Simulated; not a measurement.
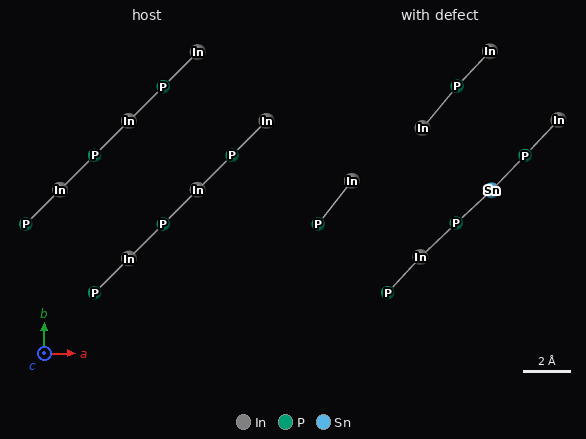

Left: perfect InP. Right: the same region with a pair of point defects, after relaxing the atoms in a supercell of 64 sites. The picture is a ball-and-stick view of the atoms within 6.0 Å of one point, in a slice 3.4 Å thick across the line of sight, seen along the c axis.

These are results of DFT, PBEsol, PAW, plane waves, not measurements. Set-up: plane-wave cutoff 420 eV; k-point mesh 1 × 1 × 1; mesh shifted by (0.25, 0.25, 0.25); no spin polarisation. Fermi-Dirac smearing of 0.01 eV. The axes drawn are those of the host's conventional cell.

**What kind of defect was made?**

An indium atom is replaced by tin and a phosphorus atom is taken out (a vacancy), the two sites 4.9 Å apart.

The charge state of the cell is 0.

**What does the relaxation do around it?**

In the host the In atom has 4 P at 2.55 Å; the Sn atom ends with 4 P at 2.54 Å. Around the empty P site the host had 4 In at 2.55 Å; after relaxation the nearest atoms are 4 In at 2.15 to 2.17 Å. Of the host's atoms, an indium atom moves furthest from its site, by 0.55 Å. The Sn atom itself moves about 0.06 Å from where it was put, the exact value depending on how a shift of the host is counted.

The PBEsol relaxation behind this (63 atoms in its input) needed 11 s of wall time on one NVIDIA GB200 GPU, with 8 threads of Arm Neoverse V2. Launch command: `dft run in.yaml --threads 8 --pin off --max-ram 118750MiB --runs-dir r --events-out ev --progress --plain --backend cuda --devices 0, --max-vram 170GiB`. The machine was shared, so the time is rough. The program was a development build.
